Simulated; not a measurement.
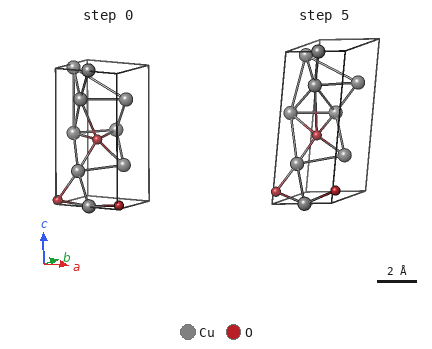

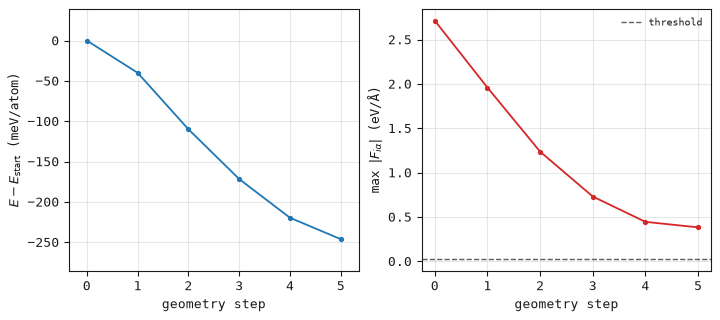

First and last geometry of a relaxation of crystalline Cu4O (a generated structure, set up in P1) (coarse preliminary run), with the history of the run. Style: ball-and-stick. Shown: the cell of the calculation, slightly off an axis.

These are results of an electronic-structure code, DFT PBE, scalar-relativistic, plane waves, PAW, not measurements.

The input:
```yaml
crystal:
  lattice:
    - [2.4497880461, -2.5296651002, 2.5650468149]
    - [2.5542657037, 2.5828965086, -2.6162930641]
    - [0.0019851592, 5.0199698704, 5.0887481406]
  atoms:
    - { symbol: Cu, position: [1.0228958299, 0.5211507427, 0.9745939621] }
    - { symbol: Cu, position: [0.4788814613, -0.0212603521, 0.5056641828] }
    - { symbol: Cu, position: [0.5128190264, 1.0451822671, 1.0018014731] }
    - { symbol: Cu, position: [0.0467075163, 0.4712649519, 0.4968510046] }
    - { symbol: Cu, position: [0.7150414802, 0.7566264364, 0.2689811884] }
    - { symbol: Cu, position: [0.2711403659, 0.2554150264, 0.7669342546] }
    - { symbol: Cu, position: [0.2453806443, 0.2248154766, 0.239165429] }
    - { symbol: Cu, position: [0.7637393638, 0.7459806378, 0.7542458292] }
    - { symbol: O, position: [0.440386946, 0.4540064743, 0.465083814] }
    - { symbol: O, position: [0.0030073658, 0.0468183389, 1.0266788622] }
basis:
  ecutwfc: 420
kpoints:
  mp_grid: { grid: [6, 6, 4] }
hamiltonian:
  xc: pbe
scf:
  occupations: { method: gaussian, width: 0.2 }
  lower_state_search: "off"
output:
  forces: true
  stress: true
  eigenvalues: true
relax:
  adjacent_minimum: "off"
  f_tol: 0.025
  max_steps: 60
  cell: { stress_tol: 0.25 }
```

Launched with:
```bash
dft run input.yaml --threads 1 --pin off --max-ram 2560MiB --backend cpu --events-out ev --progress --plain --runs-dir out
```

**Read the history and describe the run.**

The run was cut off at its time limit before the relaxation converged, so the last structure is only a point on the way. The energy falls by 246 meV per atom in 5 geometry steps. Largest force component: 2.7 eV/Å at the start, 0.38 eV/Å at the end. Pressure: 4.19 GPa at the start and 0.34 GPa at the end. The atom that moves furthest relative to the cell is Cu4 (0.63 Å along [−3 −2 2]). Largest moves by element: Cu 0.63 Å, O 0.45 Å. Cell: a 4.357 → 4.007 Å (−8.0 %), b 4.477 → 4.120 Å (−8.0 %), c 7.148 → 8.023 Å (+12.2 %), α 90.6° → 84.1°, β 89.3° → 81.6°, γ 111.0° → 103.0°. Volume −2.9 %. Near-neighbour distances that change, for instance: Cu4–Cu6 3.692 → 2.435 Å, Cu4–Cu8 3.557 → 2.420 Å, Cu6–Cu8 3.649 → 2.670 Å, Cu8–O10 2.383 → 3.224 Å. New near contacts form: Cu4–Cu6 (3.69 → 2.43 Å), Cu4–Cu8 (3.56 → 2.42 Å), Cu6–Cu8 (3.65 → 2.67 Å). Bond angles that change, for instance: Cu1–O10–Cu1 160.6° → 121.6°, Cu2–Cu8–Cu6 93.0° → 126.4°, Cu1–O10–Cu7 108.8° → 140.8°. The space group stays P1 (No. 1). Cost: 8.5 min on 1 thread of Intel(R) Xeon(R) 6975P-C (Granite Rapids) (shared host), peak memory 0.9 GiB.
